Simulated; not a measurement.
System: SiO₂, space group P-4m2 (No. 115) (cell built by us, not taken from a database).

Structure:
```
CELL_PARAMETERS angstrom
2.82588 0.00000 0.00000
0.00000 2.82588 0.00000
0.00000 0.00000 4.21624
ATOMIC_POSITIONS crystal
Si 0.00000 0.00000 0.00000
O 0.00000 0.50000 0.20356
O 0.50000 0.00000 0.79644
```

Calculation: optical phonons of an insulator on the approach to the zone centre along x, y and z with the field of polar modes, imaginary frequencies are negative; plane waves with PAW datasets. Level: PBE with D3(BJ), no spin polarisation.

- wave cutoff: 420 eV
- k mesh: 8×8×6
- occupations: fixed
- pressure: 0 GPa

Describe the result: the polar optical modes, transverse and longitudinal, for each direction of approach to the zone centre.

Along x the polar lines lie at 382.1, 455.8, 815.3, 890.6, 1103.1 cm⁻¹; along y the polar lines lie at 382.1, 455.8, 815.3, 890.6, 1103.1 cm⁻¹; along z the polar lines lie at 382.1, 890.6, 909.7 cm⁻¹ (lines above 2 % of the strongest).

```csv
at,frequency (cm⁻¹),degeneracy,dipole strength ((D/Å)²/amu)
x,382.1,1,4.68
x,455.8,1,1.64
x,605.5,1,0
x,815.3,1,6.14
x,890.6,1,17.6
x,1103.1,1,20.6
y,382.1,1,4.68
y,455.8,1,1.64
y,605.5,1,0
y,815.3,1,6.14
y,890.6,1,17.6
y,1103.1,1,20.6
z,382.1,2,9.36
z,605.5,1,0
z,890.6,2,35.1
z,909.7,1,6.14
```

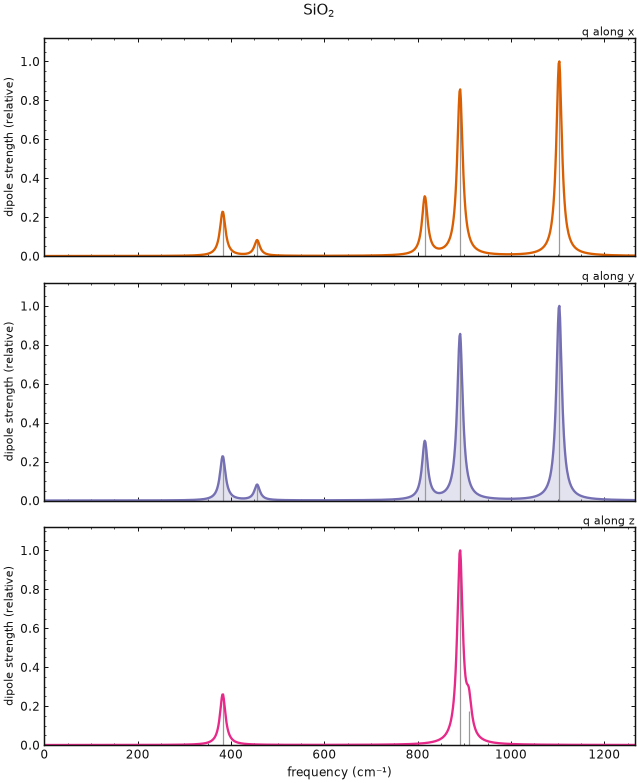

Lines are broadened by Lorentzians of 14 cm⁻¹ full width; each panel is scaled to its strongest line.

The PBE+D3(BJ) phonon run behind this took 49 s (wall time) on one thread of AMD EPYC 7R43 (Zen 3), with a peak memory of 0.64 GiB. Command: `dft run input.yaml --threads 1 --pin off --max-ram 2560MiB --backend cpu --events-out ev --progress --plain --runs-dir out`. The host was shared, and the program was a development build.
